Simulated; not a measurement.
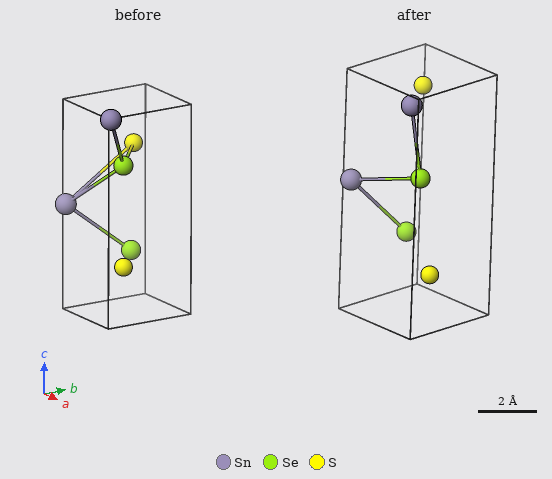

The structure of crystalline SnSeS (built on the LiBC-194 type type) before (left) and after (right) a relaxation, at one scale.

Style: ball-and-stick. Shown: the cell of the calculation, slightly off an axis.

Case: shaken.

Level of theory: DFT, PBEsol, plane waves, PAW. (plane-wave cutoff 420 eV; k-point mesh 6 × 6 × 2; occupations fermi dirac; smearing width 0.05 eV; no spin polarisation; cell and atoms relaxed; force threshold 0.01 eV/Å; at most 120 steps)

**What changed between the two?**

The energy falls by 305 meV per atom in 30 accepted moves (36 points after the start). Largest force component: 0.54 eV/Å at the start, 0.0088 eV/Å at the end. The pressure goes from 0.58 to 0.00 GPa. The line search rejected the trial steps at points 11, 20, 24, 34 of the run, counted from 0. The SCF was repeated twice at an unchanged geometry on a basis and grid sized afresh for the cell, which shifted the energy by 6.9 meV per atom at most. An S atom moves most relative to the cell: 1.17 Å along [−2 2 3]. By element the largest moves are S 1.17 Å, Se 1.10 Å, Sn 0.90 Å. The drawn cell changes as follows: a 4.560 → 4.733 Å (+3.8 %), b 4.559 → 3.828 Å (−16.0 %), c 7.410 → 8.380 Å (+13.1 %), α 91.1° → 78.5°, β 89.7° → 98.5°, γ 120.5° → 102.7°; the volume changes by +8.7 %. Among the contacts that change: S–Se 2.655 → 4.287 Å, S–Sn 3.224 → 4.377 Å, Se–Sn 3.325 → 4.372 Å, S–Se 2.590 → 3.537 Å. New near contacts form: S–Sn (3.44 → 2.67 Å). Bond angles that change, for instance: Se–Sn–Se 91.8° → 149.5°, Sn–Se–Sn 91.8° → 149.5°, Se–Sn–S 76.7° → 126.1°. The space group stays P1 (No. 1). The run took 17 min on 2 threads of Intel(R) Xeon(R) Processor @ 2.50GHz (Skylake/Cascade Lake), on a shared host, peak memory 0.61 GiB.

Limits of the set-up: the k-point mesh may be coarse for a cell with partly filled bands; without a dispersion correction the spacing of layers or molecules that only dispersion holds together is unreliable.
